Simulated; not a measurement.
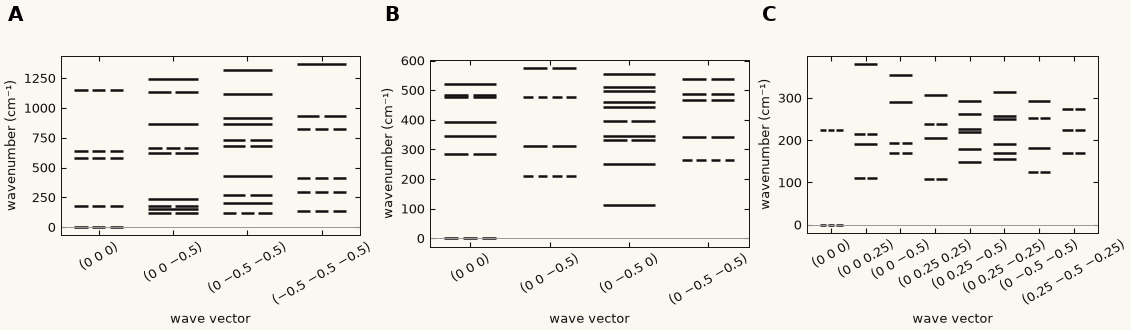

Each panel shows the phonon frequencies at several wave vectors (in fractions of the reciprocal vectors of the given cell) for one of these solids: KMgH₃, Pm-3m (No. 221), 13.0 Å³/atom; MgO, P6_3/mmc (No. 194), 11.4 Å³/atom; MgS, Fm-3m (No. 225), 17.9 Å³/atom.

Method: harmonic phonon frequencies at the irreducible points of a q mesh with atoms at rest in the given cell, q in fractions of the reciprocal cell vectors, no long-range term at q = 0, imaginary frequencies are negative, the first points where there are many; plane waves with PAW datasets. Level: PBE, no spin polarisation.

**Match the panels to the solids.**

A is KMgH₃ (modes from 0.0 to 1369.2 cm⁻¹); B is MgO (modes from 0.0 to 573.4 cm⁻¹); C is MgS (modes from 0.0 to 380.6 cm⁻¹).

Time and hardware: 3 timed runs behind this (PBE phonon) needed 2.3 to 5.5 min of wall time each, on one thread of various Arm Neoverse and Intel Xeon processors. The hosts were shared with other jobs. The program was a development build.
